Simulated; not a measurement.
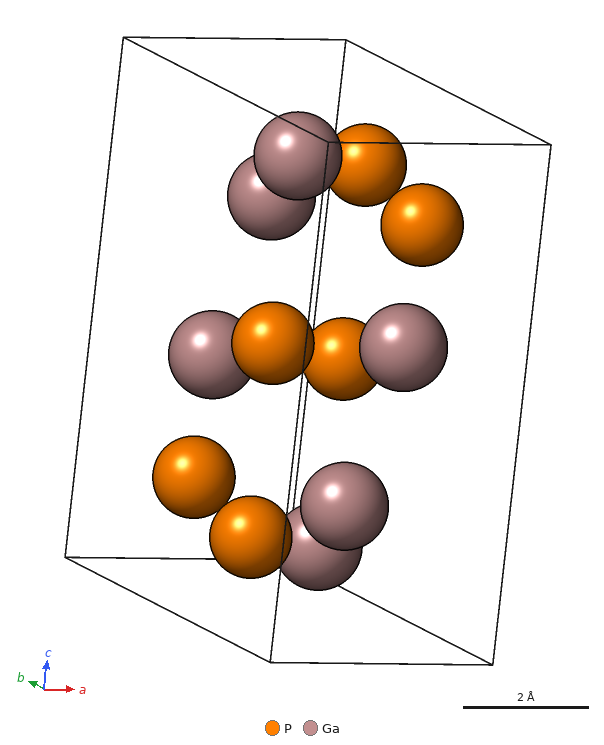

We look at a spheres-only model of the crystal slightly off an axis. The simulation cell is drawn as a box.

```
CELL_PARAMETERS angstrom
0.00000 3.64187 0.00000
7.77325 -1.82093 0.00000
-2.32961 0.00000 -9.04641
ATOMIC_POSITIONS crystal
P 0.45971 0.91942 0.17264
P 0.54029 0.08058 0.82736
P 0.15659 0.31318 0.55126
P 0.84341 0.68682 0.44874
Ga 0.75885 0.51770 0.19940
Ga 0.24115 0.48230 0.80060
Ga 0.43676 0.87352 0.41730
Ga 0.56324 0.12648 0.58270
P 0.15828 0.31656 0.17774
P 0.84172 0.68344 0.82226
Ga 0.86261 0.72522 0.08090
Ga 0.13739 0.27478 0.91910
```

Method used: DFT, PAW plane waves, PBEsol. It ran with an energy cutoff of 420 eV, k-points on a 6×6×3 grid, Fermi-Dirac smearing of 0.1 eV, no spin polarisation.

**Give the Bader charge of each element.**

Ga +0.51 e; P -0.51 e.

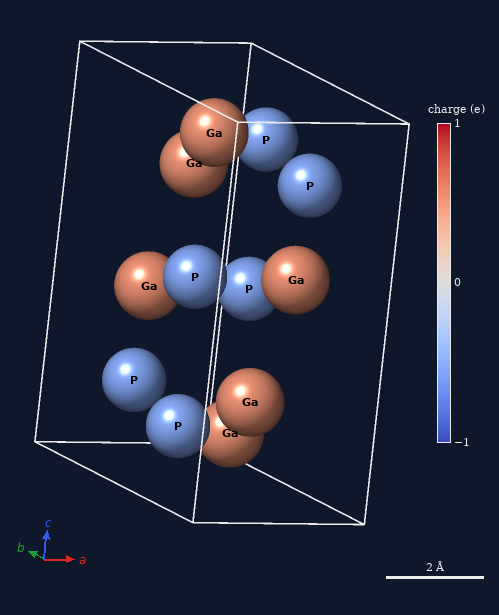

The atoms coloured by those charges.

Where the cell comes from: a generated cell, made by putting these elements into a known structure type (the compound may or may not exist in this form). No relaxation was applied. An electronic-structure calculation with the program was run on it.

At this level of theory the cell isn't at rest (force components up to 3.4 eV/Å), so its distances can differ from those at equilibrium, the more so the softer the solid.

The run behind this (12 atoms in its input) took 4.7 min on one thread (processor not recorded). The program was a development build.
